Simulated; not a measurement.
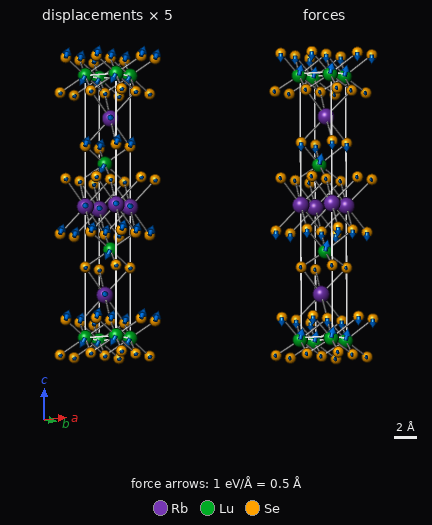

Left: crystalline RbLuSe₂ (built on the NaFeO2 type), with blue arrows for the displacements applied to it (without the part that the change of the cell carries along). Right: the displaced structure with the computed forces. Besides, the cell is strained by +1.8 % in a general direction near [1 1 0], +1.1 % roughly along [0 3 1], −0.3 % roughly along [3 −3 1] (volume +2.6 %). A ball-and-stick model of the conventional cell (3 times the calculation's cell), seen from a free direction. Lengths and directions refer to the drawn axes.

All numbers below come from DFT PBE, scalar-relativistic, plane waves, PAW. Settings: plane-wave cutoff 420 eV; k-point mesh 10 × 10 × 10; occupations gaussian; smearing width 0.05 eV; no spin polarisation.

Describe the distortion and the response.

Answer. Atoms are displaced by up to 0.23 Å (root mean square over those that move 0.17 Å) relative to the cell: Lu 0.22 Å along [−3 −2 −1], Rb 0.10 Å in a general direction near [3 −3 1]. No relaxation follows. The energy rises by 122 meV per atom. Pressure: 0.0 GPa before, −1.4 GPa after. The principal stresses (compression positive) are 0.5 GPa in a general direction near [3 1 0], −1.7 GPa roughly along [1 3 0], −3.1 GPa along [2 1 −1]. The largest force is 2.3 eV/Å, on the Lu atom, along [2 1 1]. The forces mostly point back along the displacements (cosine −0.89). The gap on the k-mesh goes from 1.99 to 1.42 eV. Near-neighbour distances before and after: Lu–Se 2.855 → 2.685 to 3.204 Å, Rb–Se 3.436 → 3.251 to 3.492 Å. The space group (tolerance 0.01 Å) goes from R-3m (No. 166) to P1 (No. 1).

Wall-clock times with 4 atoms in the input: PBE cell relaxation, 45 s; PBE single point, 56 s. They ran on 2 threads of Intel Xeon 6975P-C (Granite Rapids). Launch command: `dft run input.yaml --threads 2 --pin off --max-ram 2662MiB --backend cpu --events-out ev --progress --plain --runs-dir out`. The times give a sense of scale, and aren't a controlled comparison. The hosts were shared, so the times are rough. The program was a development build.
